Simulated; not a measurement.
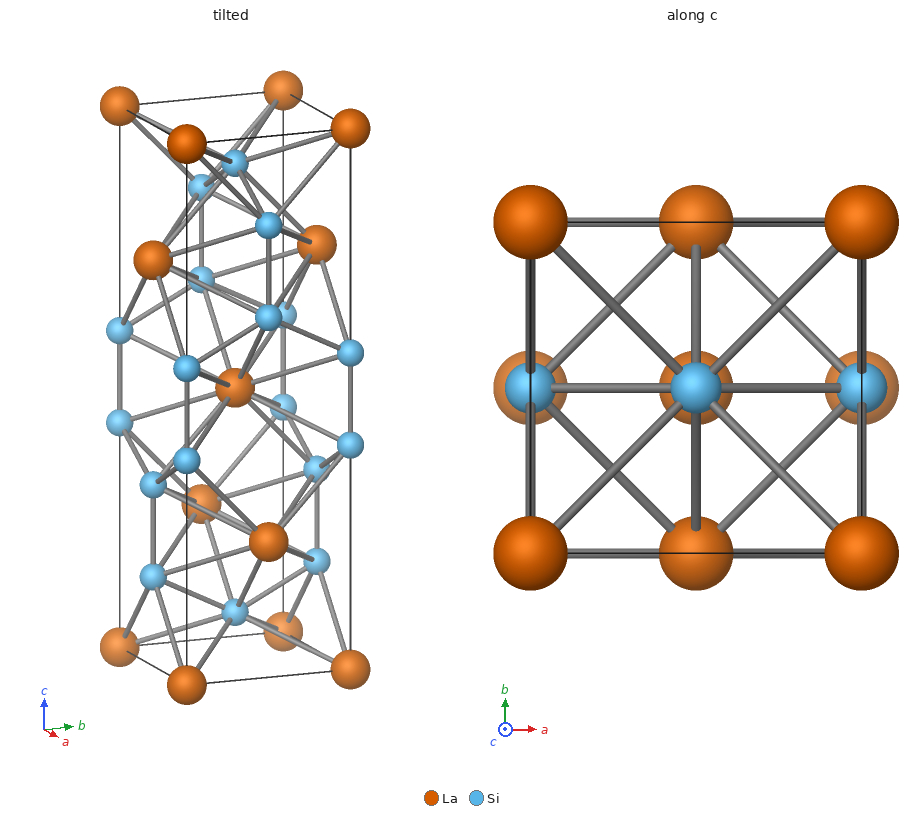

We look at a ball-and-stick model of the crystal slightly off an axis and along the c axis. The lines enclose the conventional unit cell; boundary atoms appear with their images. Cell: a = 4.37 Å, b = 4.37 Å, c = 13.73 Å, α = 90.00°, β = 90.00°, γ = 90.00°.

Its origin is a structure type known for this compound. Earlier steps of the study may have refined or changed the cell and positions. The program was used for an electronic-structure calculation on it.

Question: What structure is drawn here?

Answer: The structure is one of LaSi₂. The atoms follow space group I4_1/amd (No. 141); the Bravais lattice is body-centred tetragonal. There are 12 atoms in the cell: 4 La, 8 Si. Each La has twelve Si at about 3.1 to 3.3 Å. Around each Si lie six La and three Si (about 3.1 to 3.3 Å to La, 2.3 to 2.4 Å to Si). The bonds build a three-dimensional framework.

Computational set-up: DFT r2SCAN, scalar-relativistic, plane waves, PAW, a plane-wave cutoff of 500 eV, k-points about 0.20 Å⁻¹ apart, Gaussian smearing of 0.05 eV, no spin polarisation.

Question: Classify it as metallic or gapped, with the value.

Answer: No gap: in this calculation bands cross the Fermi level.

Question: Give the Bader charge of each element.

Answer: La +1.43 e; Si -0.71 e.

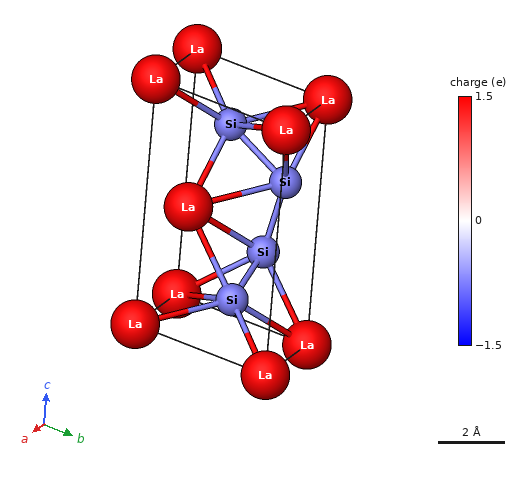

The atoms coloured by those charges. The run's cell of 6 atoms is drawn in a reduced setting, so axes and origin can differ from the first picture.

Question: Is the structure in equilibrium?

Answer: Yes. The largest force is 0.01 eV/Å. The pressure is 0.0 GPa, close to zero.

The r2SCAN single point behind this (6 atoms in its input) took 97 s (wall time) on 4 threads of AMD EPYC 7R43 (Zen 3), with a peak memory of 1.6 GiB. The command was `dft run input.yaml --threads 4 --pin off --max-ram 8192MiB --backend cpu --events-out ev --progress --plain --runs-dir out`. The host was shared, so the time is rough. The program was a development build.
